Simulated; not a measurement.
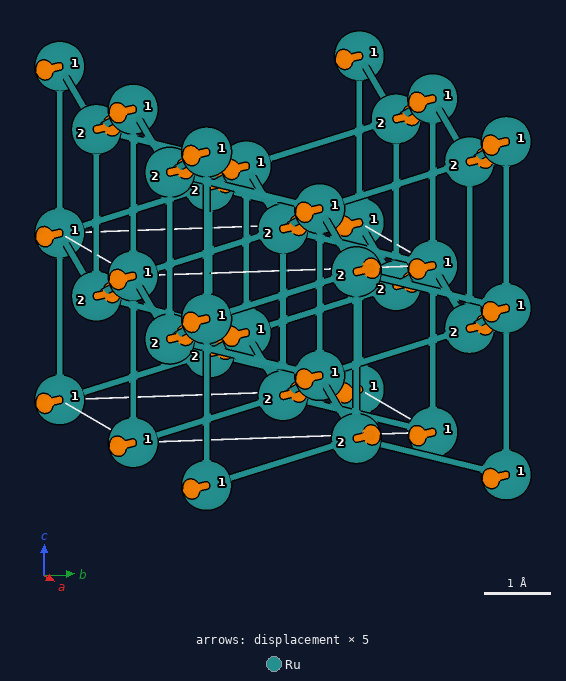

This is a relaxation of solid Ru (a generated structure, set up in I4_1/amd). The starting structure is drawn; orange arrows show the displacements (the part carried along by the change of the cell is left out), 5 times their true length.

Style: ball-and-stick. Shown: the conventional cell (2 times the calculation's cell), repeated 2 × 1 × 2 with one cell outlined, slightly off an axis. Lengths and directions refer to the drawn axes.

Phase: beta-Sn type.

Method: DFT, LDA (PW92), plane waves (420 eV) with PAW, scalar-relativistic.

Input file:
```yaml
crystal:
  lattice:
    - [-2.3533498774, 2.3533498774, 1.2849290331]
    - [2.3533498774, -2.3533498774, 1.2849290331]
    - [2.3533498774, 2.3533498774, -1.2849290331]
  atoms:
    - { symbol: Ru, position: [0.0, 0.0, 0.0] }
    - { symbol: Ru, position: [0.75, 0.25, 0.5] }
hamiltonian:
  xc: lda
  pseudopotentials:
    kind: paw
    paw:
      Ru: "pseudopotentials/Ru.paw"
basis:
  ecutwfc: 420
  fft_grid_basis: typed
kpoints:
  mp_grid: { grid: [14, 14, 10], shift: [0, 0, 0] }
magnetization:
  spin_polarized: false
scf:
  occupations: { method: fermi_dirac, width: 0.1 }
relax:
  max_steps: 60
  f_tol: 0.01
  cell: {}
```

Q: What did the optimiser do to the structure, and how much energy did it gain?

A: The energy falls by 659 meV per atom in 16 accepted moves (18 points after the start). The largest force component goes from 0.0037 to under 0.0001 eV/Å. Pressure: 6.69 GPa at the start and 0.01 GPa at the end. At 2 points the geometry stayed and the basis and grid were re-selected for the new cell (energy shift of 33.7 meV per atom at most each time). The largest moves relative to the cell, 0.15 Å, are those of Ru1 and Ru2. Ru2 goes along [−1 1 0]. The volume changes by −1.6 %, with a = b 4.707 → 4.937 Å (+4.9 %), c 2.570 → 2.675 Å (+4.1 %), α 90.0° → 105.7°, β 90.0° → 105.7°, γ 90.0° → 105.9°. Near-neighbour distances that change, for instance: Ru1–Ru1 3.568 → 2.659 Å, Ru1–Ru2 3.042 → 2.522 Å, Ru1–Ru2 (another image) 2.439 → 2.626 Å, Ru1–Ru1 (another image) 2.570 → 2.675 Å. New near contacts form: Ru1–Ru1 (3.57 → 2.66 Å), Ru1–Ru2 (3.04 → 2.52 Å), Ru2–Ru2 (3.57 → 2.66 Å). Among the angles between lasting bonds that change: Ru2–Ru1–Ru2 94.0° → 60.8°, Ru1–Ru1–Ru2 74.7° → 58.0°, Ru1–Ru1–Ru2 105.3° → 122.0°. The space group (tolerance 0.01 Å) goes from I4_1/amd (No. 141) to Cmcm (No. 63). The program noted that a PAW file was made for another functional than the run's.

Time and hardware: the run behind this (2 atoms in its input) took 71 s of wall time on 2 threads of Intel Xeon 6975P-C (Granite Rapids). The host was shared, and the program was a development build.
